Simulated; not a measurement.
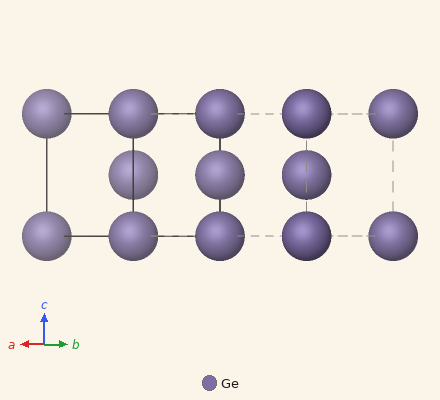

Ge (Im-3m, No. 229): the geometry relaxed with the program, DFT, BLYP, plane waves (420 eV) with PAW, scalar-relativistic; the starting structure was generated, so it need not be a known form of this composition.

```
Ge
1.0
     3.50587    0.00000    0.00000
     0.00000    3.50587    0.00000
     0.00000    0.00000    3.50587
Ge
2
Direct
  0.00000 0.00000 0.00000
  0.50000 0.50000 0.50000
```

### What will an iDPC-like image along [110] show? Simulated as the projected potential of neutral atoms (B = 0.5 Å²) blurred by a 0.89 Å probe, the thin-sample limit of integrated differential phase contrast. Shot noise and the speckle of an amorphous layer were added.

The columns repeat on a rectangular net of 1.75 × 2.48 Å (plane group p2mm). All columns are alike (Ge). The shortest distance between visible columns is 1.75 Å in projection. Along the beam the structure repeats every 4.96 Å (by the cell; the image doesn't show it).

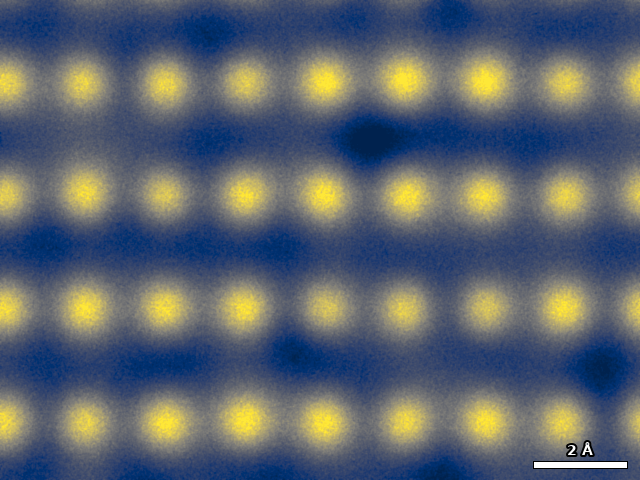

The simulated image.

Run time: the BLYP relaxation behind this took 2.1 s of wall time on 2 threads (processor not recorded). The program was a development build.
